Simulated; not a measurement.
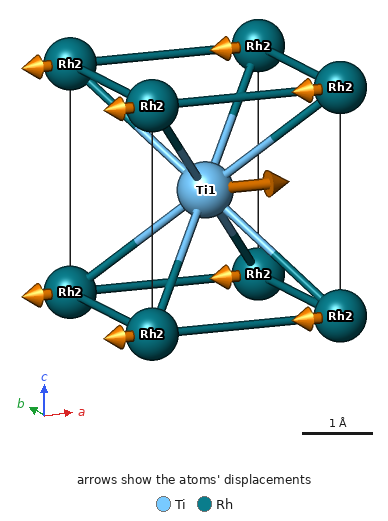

One vibrational mode of crystalline TiRh (a generated structure) at the zone centre. The orange arrows are the displacements of the atoms (eigenvector over the root of the mass), of arbitrary overall length and sign. A ball-and-stick model of the cell of the calculation, seen slightly off an axis.

These are results of DFT PBE, scalar-relativistic, plane waves, PAW, not measurements. (plane-wave cutoff 420 eV; k-point mesh 18 × 18 × 16; occupations fermi dirac; smearing width 0.15 eV; no spin polarisation)

The frequencies depend somewhat on the k-mesh and the smearing.

What mode is this, and where does it lie in the spectrum?

This is the E_u mode (doubly degenerate; one member of the set is drawn) at 21.5 meV, the lowest optical level, infrared-active by symmetry. The Ti sublattice moves against the Rh sublattice, along a; the kinetic energy is shared as Ti 68 %, Rh 32 %. In this calculation the crystal has no gap, so free carriers would screen its infrared response.

Cost: the PBE phonon run behind this needed 7.4 min on one thread of Intel Xeon at 2.5 GHz (Skylake/Cascade Lake), with a peak memory of 1.7 GiB. Launch command: `dft run input.yaml --threads 1 --pin off --max-ram 2560MiB --backend cpu --events-out ev --progress --plain --runs-dir out`. The host was shared, and the program was a development build.
